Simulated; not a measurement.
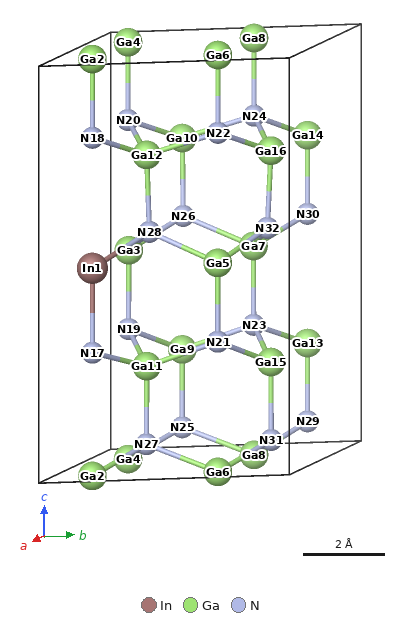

Figure 1. The structure as given in the input (ball-and-stick view of the cell of the calculation, seen slightly off an axis; atoms are numbered from 1 in the order of the input). Near neighbours in the crystal (not all of them lie inside the picture): In has 4 N at 2.09 to 2.11 Å; Ga has 4 N at 1.92 to 1.97 Å; N has 3 Ga at 1.92 to 1.94 Å and 1 In at 2.09 to 2.11 Å; N has 4 Ga at 1.95 to 1.97 Å.

**Geometry relaxation, with input and output: InGa$_{15}$N$_{16}$ (part 1 of 3)**

System: InGa$_{15}$N$_{16}$ (P3m1, 32 atoms in the cell).
Method: DFT PBEsol, scalar-relativistic, plane waves, PAW, no spin polarisation.

The structure was built on a prototype by a generator; it need not be a known phase. Figures and captions count atoms from 1; the log counts them from 0 in places.

The input
```yaml
crystal:
  lattice:
    - [6.4086320545, -2.9e-09, 0.0]
    - [-3.2043160298, -5.5500381613, 0.0]
    - [0.0, 0.0, -10.4408965609]
  atoms:
    - { symbol: In, position: [0.8333333333, 0.1666666667, 0.4986999385] }
    - { symbol: Ga, position: [0.8333333333, 0.1666666667, 0.0005297557] }
    - { symbol: Ga, position: [0.3342402843, 0.1684805686, 0.5012484656] }
    - { symbol: Ga, position: [0.3325602909, 0.1651205818, 0.0001820941] }
    - { symbol: Ga, position: [0.8315194314, 0.6657597157, 0.5012484656] }
    - { symbol: Ga, position: [0.8348794182, 0.6674397091, 0.0001820941] }
    - { symbol: Ga, position: [0.3342402843, 0.6657597157, 0.5012484656] }
    - { symbol: Ga, position: [0.3325602909, 0.6674397091, 0.0001820941] }
    - { symbol: Ga, position: [0.1700005935, 0.3350002967, 0.2465954298] }
    - { symbol: Ga, position: [0.1696469327, 0.3348234664, 0.753637877] }
    - { symbol: Ga, position: [0.6649997033, 0.3350002967, 0.2465954298] }
    - { symbol: Ga, position: [0.6651765336, 0.3348234664, 0.753637877] }
    - { symbol: Ga, position: [0.1666666667, 0.8333333333, 0.251481119] }
    - { symbol: Ga, position: [0.1666666667, 0.8333333333, 0.750043755] }
    - { symbol: Ga, position: [0.6649997033, 0.8299994065, 0.2465954298] }
    - { symbol: Ga, position: [0.6651765336, 0.8303530673, 0.753637877] }
    - { symbol: "N", position: [0.8333333333, 0.1666666667, 0.2961706349] }
    - { symbol: "N", position: [0.8333333333, 0.1666666667, 0.8117713693] }
    - { symbol: "N", position: [0.3337223722, 0.1674447444, 0.3123203457] }
    - { symbol: "N", position: [0.3322070161, 0.1644140322, 0.8136849958] }
    - { symbol: "N", position: [0.8325552556, 0.6662776278, 0.3123203457] }
    - { symbol: "N", position: [0.8355859678, 0.6677929839, 0.8136849958] }
    - { symbol: "N", position: [0.3337223722, 0.6662776278, 0.3123203457] }
    - { symbol: "N", position: [0.3322070161, 0.6677929839, 0.8136849958] }
    - { symbol: "N", position: [0.1683504561, 0.3341752281, 0.0596987733] }
    - { symbol: "N", position: [0.1863939515, 0.3431969757, 0.568019182] }
    - { symbol: "N", position: [0.6658247719, 0.3341752281, 0.0596987733] }
    - { symbol: "N", position: [0.6568030243, 0.3431969757, 0.568019182] }
    - { symbol: "N", position: [0.1666666667, 0.8333333333, 0.0636788132] }
    - { symbol: "N", position: [0.1666666667, 0.8333333333, 0.561463124] }
    - { symbol: "N", position: [0.6658247719, 0.8316495439, 0.0596987733] }
    - { symbol: "N", position: [0.6568030243, 0.8136060485, 0.568019182] }
basis:
  ecutwfc: 420
kpoints:
  mp_grid: { grid: [6, 6, 4] }
hamiltonian:
  xc: pbesol
scf:
  occupations: { method: gaussian, width: 0.02 }
output:
  forces: true
  stress: true
  eigenvalues: true
  write_density: true
  write_potential: true
  elf: true
  volumetric_format: npy
relax:
  adjacent_minimum: "off"
  f_tol: 0.005
  max_steps: 80
  cell: { stress_tol: 0.05 }
```

Run on 8 threads of Intel Xeon (Granite Rapids), 64 GiB of memory available, shared host.

Run as:
```bash
dft run input.yaml --threads 8 --pin off --max-ram 22528MiB --backend cpu --events-out ev --progress --plain --runs-dir out
```

Output
```
Engine: dft, x86_64-unknown-linux-gnu
Pseudopotentials: kind: paw
Pseudopotential: In, paw, valence charge 13, recommended cutoff 420 eV (normal), In.paw
Pseudopotential: Ga, paw, valence charge 13, recommended cutoff 420 eV (normal), Ga.paw
Pseudopotential: N, paw, valence charge 5, recommended cutoff 420 eV (normal), N.paw
Functional definition: PBEsol
  exchange = pbesol_x
  correlation = pbesol_c
Crystal: 32 atoms, lattice volume = 371.363 Å³
Basis set: ecut = 420 eV, 7295 PW (Γ), exchange–correlation on 90×90×144 points (8 copies of the dense FFT grid, shifted against one another)
Bands: 176, of which v1, the nominal top of the filled ones, is band 144 counted from 1 (143 counted from 0)
Symmetry: 6 space group operations
Space group: P3m1 (ITA 156), of the structure as read, at distance tolerance 7.2e-5 Å
k-points: 24 of 144 (time reversal used)
Non-local potential: In, projectors of the file, l = 0: 2, l = 1: 2, l = 2: 2, l = 3: 2
Non-local potential: Ga, projectors of the file, l = 0: 2, l = 1: 2, l = 2: 3, l = 3: 1
Non-local potential: N, projectors of the file, l = 0: 2, l = 1: 2, l = 2: 1
PAW form: soft (Blöchl's): semilocal exchange-correlation on the pseudo side does not see the compensation charge
PAW frozen core: In, regenerated for the run's functional, and the local potential with it (the file was generated under x = pbe(κ = 0.804, μ = 0.2195149727645171), c = pbe(β = 0.06672455060314922))
PAW frozen core: Ga, regenerated for the run's functional, and the local potential with it (the file was generated under x = pbe(κ = 0.804, μ = 0.2195149727645171), c = pbe(β = 0.06672455060314922))
PAW frozen core: N, regenerated for the run's functional, and the local potential with it (the file was generated under x = pbe(κ = 0.804, μ = 0.2195149727645171), c = pbe(β = 0.06672455060314922))
PAW one-centre angular grid: In, 590 points (default); XC on 64 Gauss nodes
PAW one-centre angular grid: Ga, 590 points (default); XC on 64 Gauss nodes
PAW one-centre angular grid: N, 110 points (default); XC on 64 Gauss nodes
Initial density: superposition of atomic densities (neutral atoms: chi_scale 0, normalization atom), corrected by the library's trained network
Initial wavefunctions: pseudopotential atomic-orbital guess
Functional: x = pbesol(κ = 0.804, μ = 0.12345679012345678), c = pbesol(β = 0.046)
SCF iter   1: F=—  HF=-67746.299745 eV  |F-HF|=—  |Δ(HF+E_count)|=         —  Δρ=1.29e-2  dr2=6.04e-1  ethr=1.77e-3  ⟨swp⟩=6.0  Hψ=15424  notcnv=0  defer=12
preconditioner: auto → Resta (q_TF=auto, 2.615 Å⁻¹)  ε∞=5.0  [insulator: Δε(μ)=1.523 eV  Ē_g=16.358 eV  σ=0.020 eV  W_gap=1.00  n_scr=110 (ndim 8)  ℏωp=32.7 eV  f_vac=0.008  D(μ)=0.00/eV (n_scr^D=0)  ε∞_Penn≈5.0]
SCF iter   2: F=—  HF=-67746.128558 eV  |F-HF|=—  |Δ(HF+E_count)|=   1.71e-1  Δρ=1.97e-3  dr2=1.42e-2  ethr=2.10e-4  ⟨swp⟩=2.0  Hψ=5927  notcnv=0  defer=638
SCF iter   3: F=—  HF=-67746.126521 eV  |F-HF|=—  |Δ(HF+E_count)|=   2.04e-3  Δρ=9.15e-4  dr2=2.57e-3  ethr=4.93e-6  ⟨swp⟩=2.0  Hψ=5025  notcnv=0  defer=638
SCF iter   4: F=—  HF=-67746.126658 eV  |F-HF|=—  |Δ(HF+E_count)|=   1.38e-4  Δρ=2.86e-4  dr2=3.04e-4  ethr=8.92e-7  ⟨swp⟩=2.1  Hψ=6550  notcnv=0  defer=638
SCF iter   5: F=—  HF=-67746.126526 eV  |F-HF|=—  |Δ(HF+E_count)|=   1.32e-4  Δρ=1.16e-4  dr2=3.57e-5  ethr=1.06e-7  ⟨swp⟩=2.0  Hψ=7017  notcnv=0  defer=638
SCF iter   6: F=—  HF=-67746.126460 eV  |F-HF|=—  |Δ(HF+E_count)|=   6.57e-5  Δρ=3.25e-5  dr2=3.53e-6  ethr=1.24e-8  ⟨swp⟩=2.0  Hψ=6525  notcnv=0  defer=638
SCF iter   7: F=—  HF=-67746.126462 eV  |F-HF|=—  |Δ(HF+E_count)|=   1.87e-6  Δρ=1.33e-5  dr2=6.16e-7  ethr=1.23e-9  ⟨swp⟩=2.0  Hψ=7068  notcnv=0  defer=638
SCF iter   8: F=-67746.126462 eV  HF=-67746.126462 eV  |F-HF|=4.60e-8  |Δ(HF+E_count)|=   2.04e-8  Δρ=4.19e-6  dr2=5.36e-8  ethr=3.47e-11  ⟨swp⟩=12.3  Hψ=32020  notcnv=0
SCF 1 converged in 8 iterations: F = -67746.126462 eV  dr2 = 5.36e-8
  greatest PAW one-centre occupation: 0.995 electrons in one spin orbital (limit 2), on the Ga atom at site 2 (counted from 0), in its partial waves of l = 2
relax step   1: F+E_penalty+E_count = -67746.12646210 eV  Δ(F+E_penalty+E_count) = +0.000e0 eV  max|allowed force component| = 2.161e-2 eV/Å  Δτ_max = 0.0000 Å  P = +0.051 GPa  Ω = 371.363 Å³  (8 SCF iters, dr2 threshold 1.00e-7 eV, accepted)
Crystal: 32 atoms, lattice volume = 371.428 Å³
Initial density: handed on by an earlier stage of this run
Initial wavefunctions: those handed on with the density
iter 1 solved again at ethr=3.57e-9 eV; its pass at ethr=3.10e-3 eV (dr2=1.03e-5 eV) is discarded
SCF iter   1: F=—  HF=-67746.126358 eV  |F-HF|=—  |Δ(HF+E_count)|=         —  Δρ=6.83e-5  dr2=1.06e-5  ethr=3.57e-9  ⟨swp⟩=2.8  Hψ=16392  notcnv=0
preconditioner: auto → Resta (q_TF=auto, 2.615 Å⁻¹)  ε∞=5.0  [insulator: Δε(μ)=1.623 eV  Ē_g=16.380 eV  σ=0.020 eV  W_gap=1.00  n_scr=110 (ndim 8)  ℏωp=32.7 eV  f_vac=0.007  D(μ)=0.00/eV (n_scr^D=0)  ε∞_Penn≈5.0]
SCF iter   2: F=—  HF=-67746.126310 eV  |F-HF|=—  |Δ(HF+E_count)|=   4.87e-5  Δρ=3.01e-5  dr2=1.76e-6  ethr=3.57e-9  ⟨swp⟩=2.0  Hψ=5825  notcnv=0
SCF iter   3: F=—  HF=-67746.126309 eV  |F-HF|=—  |Δ(HF+E_count)|=   3.21e-7  Δρ=9.15e-6  dr2=2.61e-7  ethr=6.11e-10  ⟨swp⟩=2.3  Hψ=6703  notcnv=0
SCF iter   4: F=—  HF=-67746.126309 eV  |F-HF|=—  |Δ(HF+E_count)|=   1.12e-8  Δρ=2.48e-6  dr2=3.53e-8  ethr=9.05e-11  ⟨swp⟩=2.5  Hψ=7230  notcnv=0
SCF iter   5: F=-67746.126309 eV  HF=-67746.126309 eV  |F-HF|=6.48e-9  |Δ(HF+E_count)|=   1.88e-9  Δρ=1.40e-6  dr2=5.89e-9  ethr=1.01e-11  ⟨swp⟩=8.0  Hψ=23366  notcnv=0
SCF 2 converged in 5 iterations: F = -67746.126309 eV  dr2 = 5.89e-9
  greatest PAW one-centre occupation: 0.995 electrons in one spin orbital (limit 2), on the Ga atom at site 4 (counted from 0), in its partial waves of l = 2
relax step   2: F+E_penalty+E_count = -67746.12630947 eV  Δ(F+E_penalty+E_count) = +1.526e-4 eV  max|allowed force component| = 7.125e-3 eV/Å  Δτ_max = 0.0008 Å  P = +0.018 GPa  Ω = 371.428 Å³  energy of the carried Pulay correction = -2.084e-4 eV  (5 SCF iters, dr2 threshold 2.92e-8 eV, accepted)
Crystal: 32 atoms, lattice volume = 371.470 Å³
iter 1 solved again at ethr=1.52e-9 eV; its pass at ethr=3.10e-3 eV (dr2=4.36e-6 eV) is discarded
SCF iter   1: F=—  HF=-67746.126235 eV  |F-HF|=—  |Δ(HF+E_count)|=         —  Δρ=4.22e-5  dr2=4.50e-6  ethr=1.52e-9  ⟨swp⟩=2.6  Hψ=14289  notcnv=0
preconditioner: auto → Resta (q_TF=auto, 2.615 Å⁻¹)  ε∞=5.0  [insulator: Δε(μ)=1.622 eV  Ē_g=16.379 eV  σ=0.020 eV  W_gap=1.00  n_scr=110 (ndim 8)  ℏωp=32.7 eV  f_vac=0.007  D(μ)=0.00/eV (n_scr^D=0)  ε∞_Penn≈5.0]
SCF iter   2: F=—  HF=-67746.126187 eV  |F-HF|=—  |Δ(HF+E_count)|=   4.73e-5  Δρ=1.77e-5  dr2=5.95e-7  ethr=1.52e-9  ⟨swp⟩=2.0  Hψ=5747  notcnv=0
SCF iter   3: F=—  HF=-67746.126187 eV  |F-HF|=—  |Δ(HF+E_count)|=   9.45e-8  Δρ=6.08e-6  dr2=9.34e-8  ethr=2.06e-10  ⟨swp⟩=2.0  Hψ=7271  notcnv=0
SCF iter   4: F=—  HF=-67746.126187 eV  |F-HF|=—  |Δ(HF+E_count)|=   2.87e-9  Δρ=1.61e-6  dr2=1.57e-8  ethr=3.24e-11  ⟨swp⟩=2.0  Hψ=7550  notcnv=0
SCF iter   5: F=-67746.126187 eV  HF=-67746.126187 eV  |F-HF|=1.24e-9  |Δ(HF+E_count)|=  5.38e-10  Δρ=8.53e-7  dr2=2.77e-9  ethr=1.10e-12  ⟨swp⟩=7.9  Hψ=22656  notcnv=0
SCF 3 converged in 5 iterations: F = -67746.126187 eV  dr2 = 2.77e-9
relax step   3: F+E_penalty+E_count = -67746.12618723 eV  Δ(F+E_penalty+E_count) = +1.222e-4 eV  max|allowed force component| = 1.050e-3 eV/Å  Δτ_max = 0.0003 Å  P = -0.002 GPa  Ω = 371.470 Å³  energy of the carried Pulay correction = -3.416e-4 eV  (5 SCF iters, dr2 threshold 3.17e-9 eV, accepted)
Initial wavefunctions: pseudopotential atomic-orbital guess (no wavefunctions were taken with the density)
iter 1 solved again at ethr=3.86e-8 eV; its pass at ethr=3.10e-3 eV (dr2=1.11e-4 eV) is discarded
SCF iter   1: F=—  HF=-67746.126686 eV  |F-HF|=—  |Δ(HF+E_count)|=         —  Δρ=4.00e-5  dr2=1.29e-7  ethr=3.86e-8  ⟨swp⟩=3.3  Hψ=28171  notcnv=0
SCF iter   2: F=—  HF=-67746.126612 eV  |F-HF|=—  |Δ(HF+E_count)|=   7.37e-5  Δρ=2.03e-5  dr2=3.37e-8  ethr=4.48e-11  ⟨swp⟩=2.0  Hψ=7653  notcnv=0
SCF iter   3: F=—  HF=-67746.126618 eV  |F-HF|=—  |Δ(HF+E_count)|=   5.19e-6  Δρ=1.31e-6  dr2=2.80e-9  ethr=1.17e-11  ⟨swp⟩=2.8  Hψ=6917  notcnv=0
SCF iter   4: F=-67746.126618 eV  HF=-67746.126618 eV  |F-HF|=2.91e-11  |Δ(HF+E_count)|=   1.03e-8  Δρ=2.15e-7  dr2=9.46e-11  ethr=1.00e-12  ⟨swp⟩=5.2  Hψ=22986  notcnv=0
SCF 4 converged in 4 iterations: F = -67746.126618 eV  dr2 = 9.46e-11
relax step   4: F+E_penalty+E_count = -67746.12661756 eV  Δ(F+E_penalty+E_count) = -4.303e-4 eV  max|allowed force component| = 1.062e-3 eV/Å  Δτ_max = 0.0000 Å  P = -0.001 GPa  Ω = 371.470 Å³  stress off target by 3.43e-3 GPa  SCF on the basis re-selected at this cell (its energy is not comparable with the rows above)  (4 SCF iters)
```

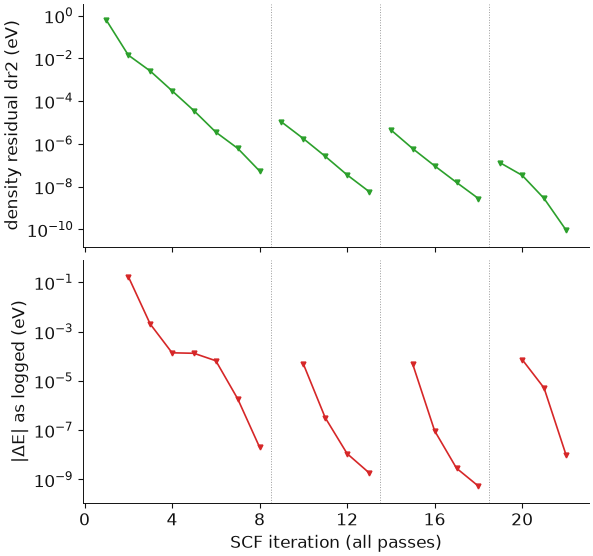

Figure 2. Convergence of the self-consistent field: density residual dr2 and size of the energy change against the SCF iteration. The dotted lines part the SCF passes of the relaxation: geometry steps, rejected trials and re-solves on a re-selected basis. The passes take 8, 5, 5 and 4 iterations.

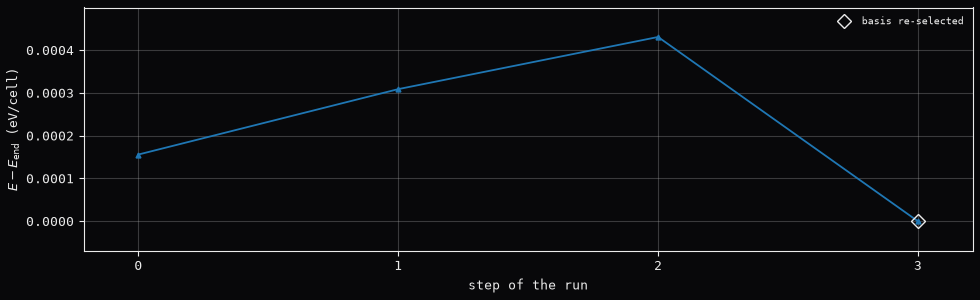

Figure 3. Progress of the relaxation, step by step (the first geometry is step 0 here and step 1 in the log). The atoms keep their places (all moves are under 0.005 Å). The lattice vectors keep their values. The space group stays P3m1 (No. 156). After 2 geometry steps the energy has risen by 0.3 meV per cell of the calculation. The largest force component goes from 0.022 to 0.0011 eV/Å. Pressure: 0.05 GPa at the start and 0.00 GPa at the end. A last SCF at the same geometry on a re-selected plane-wave basis shifts the energy by −0.4 meV per cell of the calculation. (Atoms are counted from 1 in the order of the input.)

```
basis re-selected at this cell: Δ(F+E_penalty+E_count) = -4.303e-4 eV, ΔP = +0.001 GPa vs the last step (what re-selecting the basis moved, of the pressure what is left beyond the Pulay correction that the steps carried, after the strain that the cell walked since its last selection, with what the two solves' SCF thresholds leave and, on support functions, any second-order correction that the steps lacked; it is no measure of the basis error at this ecutwfc). This SCF's stress stands 3.43e-3 GPa from its target on what of the cell is left free (relax.cell.stress_tol is 5.00e-2 GPa) and its largest allowed force component is 1.06e-3 eV/Å (relax.f_tol is 5.00e-3 eV/Å): within both
SCF converged after 4 iterations
Free energy (F): -67746.126618 eV
Harris-Foulkes:  -67746.126618 eV  (|F-HF|=2.91e-11)
Internal energy: -67746.126618 eV  (E = F + TS)
E sigma→0 (E₀):  -67746.126618 eV
Fermi energy:    10.472567 eV
--- Per-component energies (eV) ---
  E_band       = -97.664186
  E_kinetic    = 4074.428736
  E_local      = -30573.676429  (includes V_loc(G=0)·N_el)
  E_nonlocal   = 7549.672158
  E_hartree    = 13960.230377
  E_xc         = -2187.063046
  E_vxc        = -2182.411852  (∫ρ·V_xc dr)
  E_paw        = -35350.723942  (= ΣΔE_a)
  E_vpaw       = -6886.137633  (= ΣTr[D̂ρ^β])
  E_aug_tail   = 0.000638  (compensation charges beyond the density's cutoff)
  E_ewald      = -25232.625260
  E_core_change = 13.630151  (= ΣΔE_core)
  E_smearing   = -0.000000  (= −TS)
  E_closure    = 0.000000  (closes the sum)
  Σ components = -67746.126618   (vs F -67746.126618, Δ=0.00e0)
```
